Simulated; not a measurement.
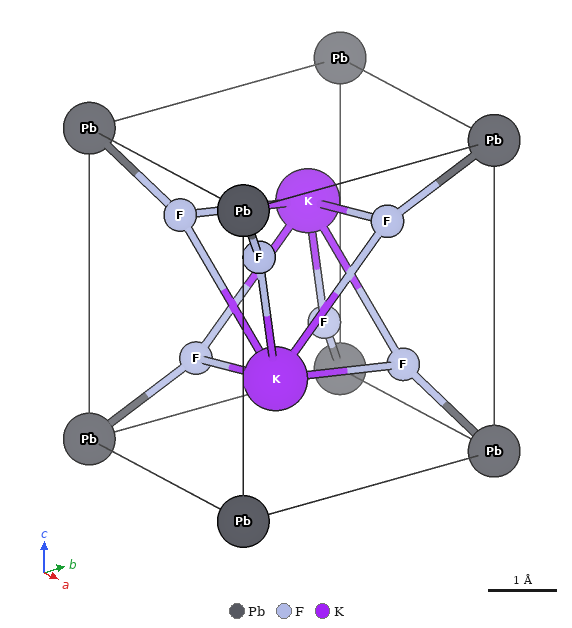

An orthographic ball-and-stick view of the structure, slightly off an axis. The parallelepiped is the conventional unit cell. Cell: a = 6.06 Å, b = 6.06 Å, c = 4.72 Å, α = 90.00°, β = 90.00°, γ = 120.00°.

Provenance: a generated cell, made by putting these elements into a known structure type (the compound may or may not exist in this form); not relaxed. It was the input of a calculation with the program.

Q: Characterise what is shown.

A: The formula is K2PbF6. The structure has P-3m1 (No. 164) symmetry and a primitive hexagonal lattice. Cell content 2 K, 1 Pb, 6 F; Z = 1. Each Pb has six F in an octahedral arrangement at about 2.0 Å. The coordination shell of F holds four K and one Pb in a distorted square pyramidal arrangement (about 2.9 to 3.1 Å to K, 2.0 Å to Pb). Each K has twelve F in a distorted anticuboctahedral arrangement at about 2.9 to 3.1 Å. With all bonds counted the structure is a three-dimensional framework. Leaving out the bonds to K, what remains is separate PbF6 groups.

All computed values are from DFT, PAW plane waves, PBE. Settings: a kinetic-energy cutoff of 420 eV, k-points about 0.24 Å⁻¹ apart, Fermi-Dirac smearing of 0.012 eV, no spin polarisation.

Q: Does it come out as a metal, or with a gap?

A: An insulator at this level, with a gap of 4.29 eV on the k-mesh.

Q: What net charge does each kind of atom have (Bader)?

A: K +0.91 e; Pb +2.43 e; F -0.71 e.

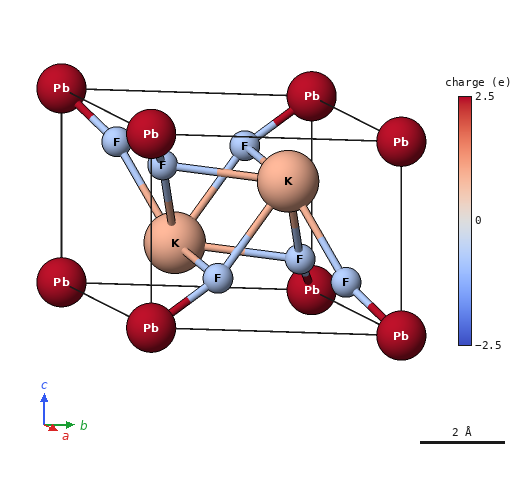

The atoms coloured by those charges. The run's cell of 9 atoms is drawn, so axes and origin can differ from the first picture.

Q: Has the structure come to rest?

A: No. The largest force is 1.51 eV/Å, on F. The pressure is 6.7 GPa, so the cell would expand.

Timing: the run behind this (9 atoms in its input) took 73 s (wall time) on one thread (processor not recorded). The program was a development build.
